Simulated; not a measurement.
System: Yb (space group Pm-3m).

Method: plane-wave DFT, scalar-relativistic PAW made under PBE with cores redone for the functional, no dispersion; the given relaxed cell is scaled uniformly, energy at zero smearing counts from the unscaled cell, pressure at the given Fermi-Dirac smearing is positive in compression. All runs: no spin polarisation.

```
       setting     value
   wave cutoff    420 eV
smearing width    0.1 eV
        k mesh  10×10×10
```

V(given) differs: RPBE 43.53 Å³/atom, BLYP 42.76 Å³/atom, revPBE 42.26 Å³/atom.

What does the calculation give for the energy change per atom against V/V(given), with one curve for each functional? The cases: RPBE; BLYP; revPBE.

The fitted equilibrium volumes, smallest first, are revPBE 41.94, BLYP 42.28, RPBE 43.01 Å³/atom. The fitted bulk moduli, smallest first, are BLYP 8.6, RPBE 10.2, revPBE 10.5 GPa.

RPBE:
```tsv
V/V(given)	energy change per atom (meV)
0.88	18.93
0.92	7.08
0.96	1.01
1.00	0.00
1.04	3.38
1.08	10.41
1.12	20.32
```

BLYP:
```tsv
V/V(given)	energy change per atom (meV)
0.88	16.66
0.92	6.25
0.96	0.93
1.00	0.00
1.04	2.77
1.08	8.36
1.12	15.97
```

revPBE:
```tsv
V/V(given)	energy change per atom (meV)
0.88	20.13
0.92	7.95
0.96	1.47
1.00	0.00
1.04	2.93
1.08	9.64
1.12	19.46
```

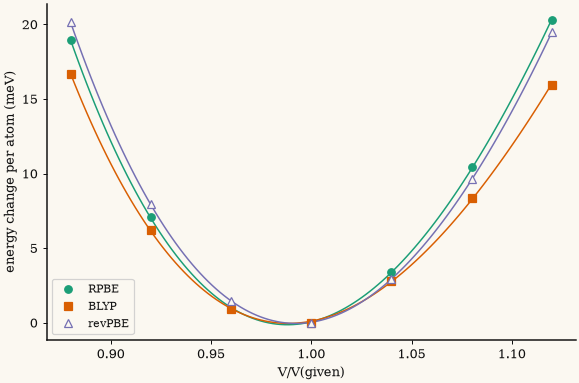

Wall time of the runs: BLYP equation of state (7 runs), 0.69 to 0.97 s each on 2 threads (processor not recorded); RPBE equation of state (7 runs), 0.74 to 1.1 s each on 2 threads (processor not recorded); revPBE equation of state (7 runs), 1.2 to 1.8 s each on 2 threads of Arm Neoverse V1. The times give a sense of scale, and aren't a controlled comparison. Some hosts were shared with other jobs. The program was a development build.
